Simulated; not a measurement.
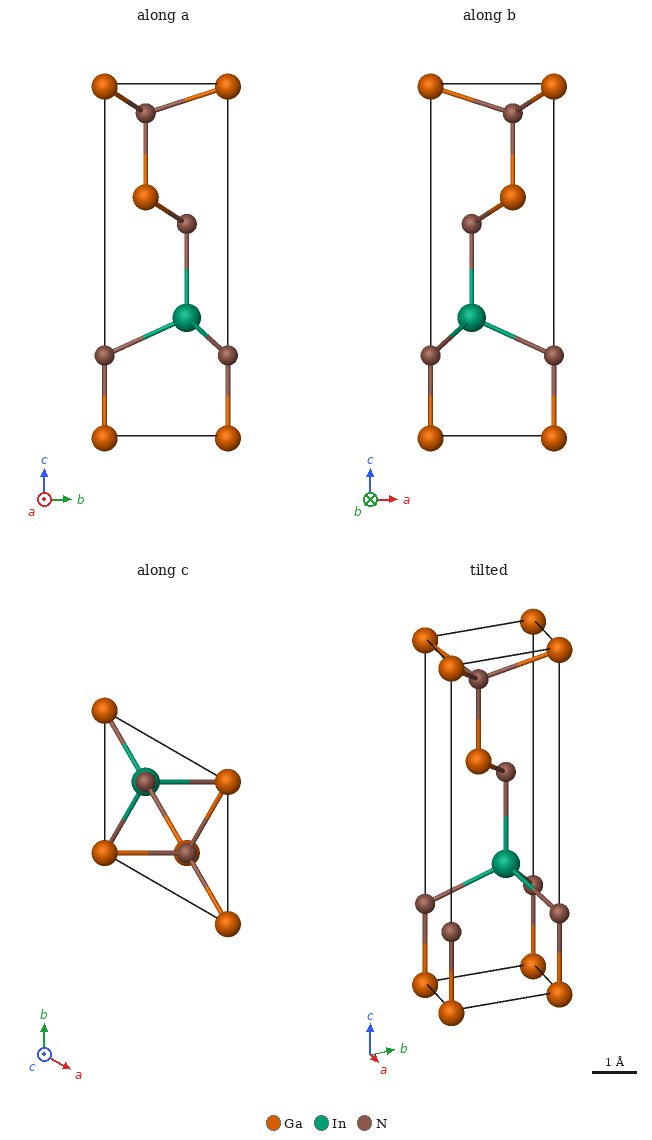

The structure above is drawn in ball-and-stick style and viewed along the a axis, along the b axis, along the c axis and slightly off an axis. The frame is the conventional unit cell; atoms at its boundary are shown with their periodic copies.

Lattice parameters: a = 3.2930 Å, b = 3.2930 Å, c = 8.1398 Å, α = 90.000°, β = 90.000°, γ = 120.000°.

Question: Express the structure as a CIF with its space group and independent sites, with free fractional coordinates to two decimals.

Answer:
```cif
data_structure
_symmetry_space_group_name_H-M 'P 3 m 1'
_symmetry_Int_Tables_number 156
_cell_length_a 3.2930
_cell_length_b 3.2930
_cell_length_c 8.1398
_cell_angle_alpha 90.000
_cell_angle_beta 90.000
_cell_angle_gamma 120.000
_cell_volume 76.44
loop_
_atom_site_label
_atom_site_type_symbol
_atom_site_symmetry_multiplicity
_atom_site_Wyckoff_symbol
_atom_site_fract_x
_atom_site_fract_y
_atom_site_fract_z
_atom_site_occupancy
Ga1 Ga 1 a 0.00 0.00 0.99 1
Ga2 Ga 1 c 0.6667 0.3333 0.68 1
In1 In 1 b 0.3333 0.6667 0.33 1
N1 N 1 c 0.6667 0.3333 0.92 1
N2 N 1 b 0.3333 0.6667 0.60 1
N3 N 1 a 0.00 0.00 0.23 1
```

Origin of the cell: a structure type filled with these elements by a generator (whether the compound takes this form wasn't checked). Earlier steps of the study, as a rule a relaxation of our own, may have changed the cell and positions, so they can lie some per cent off the listed ones. It was the input of a calculation with the program.

At this level of theory the run's own cell isn't at rest (compressed, at 5 GPa), so its distances can differ from those at equilibrium, the more so the softer the solid.

The run behind this (6 atoms in its input) took 44 s on 4 threads of Arm Neoverse V1, with a peak memory of 1.1 GiB. The command was `dft run input.yaml --threads 4 --pin off --max-ram 6451MiB --backend cpu --events-out ev --progress --plain --runs-dir out`. The host was shared, so the time is rough. The program was a development build.
